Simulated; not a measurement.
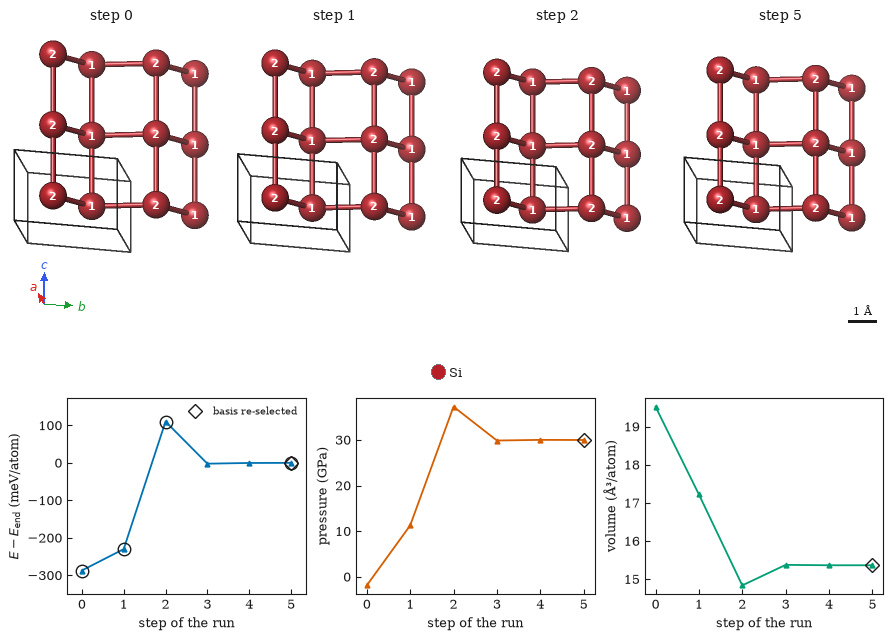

Frames of a relaxation of crystalline Si (a generated structure, set up in P6/mmm), marked on the history of the run. A ball-and-stick model of the cell of the calculation, repeated 1 × 2 × 3 with one cell outlined, seen from a free direction.

The run lets cell and atoms move.

The calculation used Kohn-Sham DFT of a periodic cell, PBEsol, built-in PAW.

Input file:
```yaml
crystal:
  lattice:
    - [4.12095, 0.0, 0.0]
    - [-2.06047, 3.56885, 0.0]
    - [0.0, 0.0, 2.65479]
  atoms:
    - { symbol: Si, position: [0.33333, 0.66667, 0.5] }
    - { symbol: Si, position: [0.66667, 0.33333, 0.5] }
hamiltonian:
  xc: pbesol
  pseudopotentials: { kind: paw }
kpoints:
  mp_grid: { grid: [8, 8, 10] }
scf:
  occupations: { method: fermi_dirac, width: 0.05 }
output:
  forces: true
  stress: true
  eigenvalues: true
  write_density: true
  write_potential: true
  elf: true
  volumetric_format: npy
relax:
  f_tol: 0.01
  max_steps: 40
  cell: { stress_tol: 0.05, p_target: 30.0 }
```

Run as
```bash
dft run input.yaml --threads 2 --pin off --max-ram 5632MiB --backend cpu --events-out ev --progress --plain --runs-dir out
```

> What happens along the run?

No atom moves by more than 0.005 Å relative to the cell. The drawn cell changes as follows: a = b 4.121 → 3.823 Å (−7.2 %), c 2.655 → 2.428 Å (−8.5 %); the volume changes by −21.3 %. Some distances before and after: Si1–Si1 2.655 → 2.428 Å, Si1–Si2 2.379 → 2.207 Å. The space group stays P6/mmm (No. 191). After 4 accepted moves (5 points after the start) the energy has risen by 287 meV per atom. With the target pressure of 30 GPa, the enthalpy E + pV changes by −492 meV per atom. All forces vanish by symmetry, so only the cell relaxes. Pressure: −1.88 GPa at the start and 29.97 GPa at the end. The SCF was repeated once at an unchanged geometry on a basis and grid sized afresh for the cell, which shifted the energy by 0.2 meV per atom at most. Energy changes below include the shifts from bases selected anew. From step 0 to 1: volume −11.8 %, energy +57.1 meV per atom. From step 1 to 2: volume −13.9 %, energy +340 meV per atom. From step 2 to 5: volume +3.6 %, energy −110 meV per atom.

```tsv
step	E − E(0), meV/atom	pressure, GPa	volume, Å³/atom	note
0	0.00	-1.88	19.522	
1	57.07	11.25	17.222	
2	397.32	37.27	14.836	
3	285.00	29.86	15.374	
4	286.91	30.00	15.363	
5	287.15	29.97	15.363	same geometry, new basis
```

The PBEsol cell relaxation behind this (2 atoms in its input) needed 5.2 s (wall time) on 2 threads of Arm Neoverse V1, with a peak memory of 0.29 GiB. The host was shared with other jobs. The program was a development build.
